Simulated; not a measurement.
# Na: a failed or faulty run and its cure

System: Na (P6₃/mmc, 4 atoms in the cell).
Method of run 1: DFT, LDA, plane waves, PAW.

Text and figures count atoms from 1; the logs count them from 0 in places.

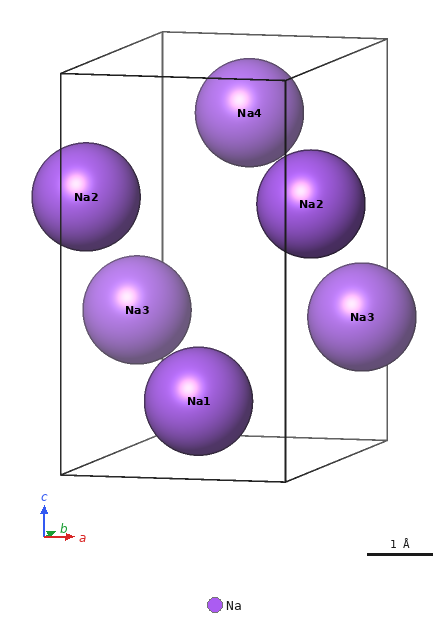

Fig. 1: The structure (spheres-only view of the cell of the calculation, seen slightly off an axis; atoms are numbered from 1 in the order of the input). An atom can appear more than once, as a periodic image.

## Input file, run 1
```yaml
crystal:
  lattice:
    - [-1.8070846912, 3.1299624987, 0.0]
    - [0.0, 0.0, 5.9046714353]
    - [5.4212540735, 3.1299624988, 0.0]
  atoms:
    - { symbol: Na, position: [0.5, 0.25, 0.166666667] }
    - { symbol: Na, position: [0.0, 0.25, 0.666666667] }
    - { symbol: Na, position: [0.0, 0.75, 0.333333333] }
    - { symbol: Na, position: [0.5, 0.75, 0.833333333] }
kpoints:
  mp_grid: { grid: [10, 6, 6] }
scf:
  occupations: { method: fermi_dirac, width: 0.3 }
  n_extra_bands: 0
  max_iter: 80
hamiltonian:
  xc: lda
  pseudopotentials: { kind: paw }
output:
  forces: true
  stress: true
  eigenvalues: true
```

Command:
```bash
dft run input.yaml --threads 1 --pin off --max-ram 3584MiB --backend cpu --events-out ev --progress --plain --runs-dir out
```

Hardware: 1 thread of Arm Neoverse V1, 24 GiB of memory available, shared host.

## Output (run 1)
```
Error: inconsistent input (scf.n_extra_bands, scf.occupations.method): n_bands = 18 leaves no empty band above the 18 bands per channel that the deck's 36 electrons occupy, and the occupations search for the Fermi level (a smearing at a finite width, or tetrahedra): a level found among occupied bands alone can fill a metal as an insulator; raise scf.n_extra_bands until at least 19 bands are solved (omitted, it auto-derives to 25) (see scf.n_extra_bands in the input reference)
```

### What should be changed in this input?

The input was spoiled on purpose: too few bands (`scf.n_extra_bands` and `scf.occupations`). Smearing needs empty bands above the Fermi level. The program refused the input: “inconsistent input (scf.n_extra_bands, scf.occupations.method): n_bands = 18 leaves no empty band above the 18 bands per channel that the deck's 36 electrons occupy, and the occupations search for the Fermi level (a smearing at a finite width, or tetrahedra): a level found among occupied bands alone can fill a metal as an insulator …”

A run of the same system that converges differs from this input as follows (lines with − go, lines with + come):
```diff
-  occupations: { method: fermi_dirac, width: 0.3 }
-  n_extra_bands: 0
-  max_iter: 80
+  occupations: { method: fermi_dirac, width: 0.08 }
```

## Output, shortened to warnings, some set-up lines, iterations and results (run 2)
```
Basis set: ecut = 420 eV, 2611 PW (Γ)
Symmetry: 16 space group operations
k-points: 96 of 360
Initial density: superposition of atomic densities (neutral atoms: chi_scale 0, normalization atom), corrected by the library's trained network
[...]
SCF iter   1: F=—  HF=-5866.473494 eV  |F-HF|=—  |Δ(HF+E_count)|=         —  Δρ=5.72e-3  dr2=1.81e-2  ethr=1.77e-3  ⟨swp⟩=4.6  Hψ=8758  notcnv=0
SCF iter   2: F=—  HF=-5866.459339 eV  |F-HF|=—  |Δ(HF+E_count)|=   1.42e-2  Δρ=1.48e-3  dr2=1.60e-3  ethr=5.02e-5  ⟨swp⟩=2.0  Hψ=4454  notcnv=0
SCF iter   3: F=—  HF=-5866.458927 eV  |F-HF|=—  |Δ(HF+E_count)|=   4.12e-4  Δρ=3.23e-4  dr2=1.66e-4  ethr=4.44e-6  ⟨swp⟩=2.1  Hψ=3442  notcnv=0
SCF iter   4: F=—  HF=-5866.459008 eV  |F-HF|=—  |Δ(HF+E_count)|=   8.13e-5  Δρ=7.09e-5  dr2=1.32e-5  ethr=4.61e-7  ⟨swp⟩=1.9  Hψ=2302  notcnv=0
SCF iter   5: F=—  HF=-5866.459006 eV  |F-HF|=—  |Δ(HF+E_count)|=   2.55e-6  Δρ=2.04e-5  dr2=5.41e-7  ethr=3.66e-8  ⟨swp⟩=1.0  Hψ=2112  notcnv=0
SCF iter   6: F=-5866.459006 eV  HF=-5866.459006 eV  |F-HF|=9.34e-9  |Δ(HF+E_count)|=   9.70e-8  Δρ=4.65e-6  dr2=1.79e-8  ethr=2.78e-10  ⟨swp⟩=4.3  Hψ=7123  notcnv=0
SCF 1 converged in 6 iterations: F = -5866.459006 eV  dr2 = 1.79e-8
SCF converged after 6 iterations
Free energy (F): -5866.459006 eV
Harris-Foulkes:  -5866.459006 eV  (|F-HF|=9.34e-9)
Internal energy: -5866.426422 eV  (E = F + TS)
E sigma→0 (E₀):  -5866.442714 eV
Entropy (-TS):   -0.032584 eV (-8.146 meV/atom)
Fermi energy:    2.015861 eV
--- Per-component energies (eV) ---
  E_band       = -949.484035
  E_kinetic    = 480.985242
  E_local      = -5647.513335  (includes V_loc(G=0)·N_el)
  E_nonlocal   = 466.680065
  E_hartree    = 2053.500482
  E_xc         = -149.848651
  E_vxc        = -194.978272  (∫ρ·V_xc dr)
  E_paw        = -978.682162  (= ΣΔE_a)
  E_vpaw       = -161.654795  (= ΣTr[D̂ρ^β])
  E_aug_tail   = -0.000065  (compensation charges beyond the density's cutoff)
  E_ewald      = -2092.111558
  E_core_change = 0.563560  (= ΣΔE_core)
  E_smearing   = -0.032584  (= −TS)
  E_closure    = 0.000000  (closes the sum)
  Σ components = -5866.459006   (vs F -5866.459006, Δ=0.00e0)
--- Forces (eV/Å), atoms counted from 1 ---
  atom   1  Na     0.00002681     0.00001548     0.00000000
  atom   2  Na     0.00002681     0.00001548     0.00000000
  atom   3  Na    -0.00002681    -0.00001548     0.00000000
  atom   4  Na    -0.00002681    -0.00001548     0.00000000
  max |Σ_I F_I| component: 2.71e-20 eV/Å
--- Stress (GPa, compression-positive) ---
       -0.073483      -0.085101      -0.000000
       -0.085101       0.024783       0.000000
       -0.000000       0.000000       0.032671
  P = ⅓ Tr σ = -0.0053 GPa (-0.053 kbar)
```

## The two runs side by side

| quantity | run 1 | run 2 |
| --- | --- | --- |
| outcome | refused | converged |
| free energy per atom (eV) | – | −1466.6148 |
| pressure (GPa) | – | −0.01 |
| volume per atom (Å³) | – | 33.40 |
| largest force (eV/Å) | – | 0.000 |
| SCF iterations | – | 6 |
| irreducible k-points | – | 96 |
| plane waves at Γ | – | 2611 |
